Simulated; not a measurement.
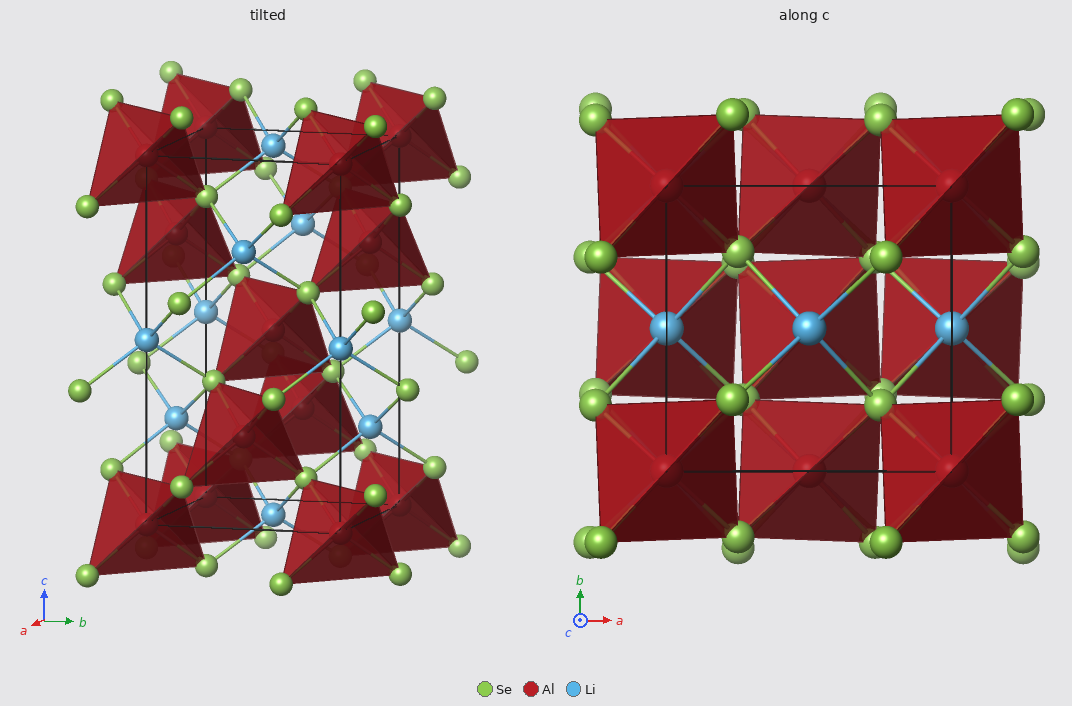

Polyhedral representation of a periodic structure, projected slightly off an axis and along the c axis. The conventional unit cell is outlined; an atom on or near a face, edge or corner is repeated at each equivalent position. Some neighbours outside the box are added. Cell: a = 5.96 Å, b = 5.96 Å, c = 10.96 Å, α = 90.00°, β = 90.00°, γ = 90.00°.

The model is a generated cell, made by putting these elements into a known structure type (the compound may or may not exist in this form); its atoms and cell weren't optimised. A calculation with the program used it as input.

### What can be read from this drawing?

The compound is LiAlSe₂. The atoms follow space group I-42d (No. 122); the Bravais lattice is body-centred tetragonal. The arrangement is known as chalcopyrite. The cell comprises 4 formula units: 4 Li, 4 Al, 8 Se. The polyhedra are AlSe4 tetrahedra; they share corners. The coordination shell of Se holds two Al and two Li in a tetrahedral arrangement (about 2.4 Å to Al, 2.6 Å to Li). Al is coordinated by four Se in a tetrahedral arrangement at about 2.4 Å. Li is coordinated by four Se in a distorted tetrahedral arrangement at about 2.6 Å.

The calculation used DFT, PAW plane waves, PBE, with an energy cutoff of 420 eV, k-points about 0.24 Å⁻¹ apart, Gaussian smearing of 0.035 eV, no spin polarisation.

### How large a gap does the method give, if there is one?

A semiconductor at this level, with a gap of 2.79 eV on the k-mesh.

### Give the Bader charge of each element.

Li +0.87 e; Al +2.10 e; Se -1.48 e.

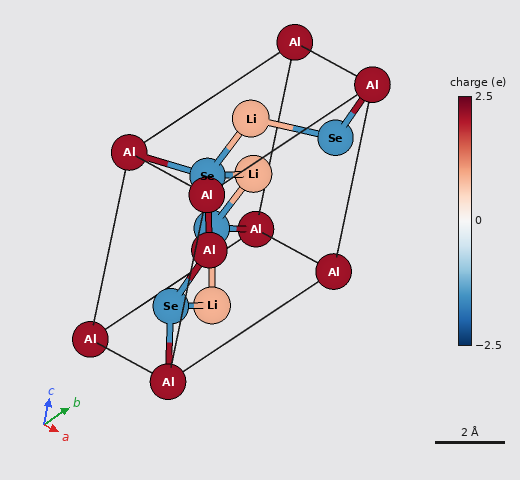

The atoms coloured by those charges. The run's cell of 8 atoms is drawn, so axes and origin can differ from the first picture.

### Is the structure in equilibrium?

No. The largest force is 0.24 eV/Å, on Se. The pressure is -1.4 GPa, so the cell would contract.

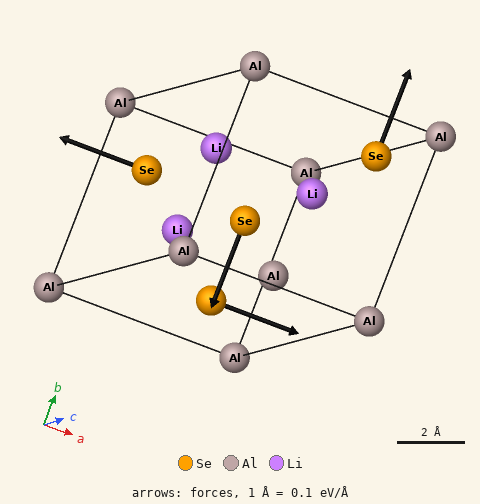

The forces as arrows. The run's cell of 8 atoms is drawn, so axes and origin can differ from the first picture.

The run behind this (8 atoms in its input) needed 87 s (wall time) on one thread (processor not recorded). The program was a development build.
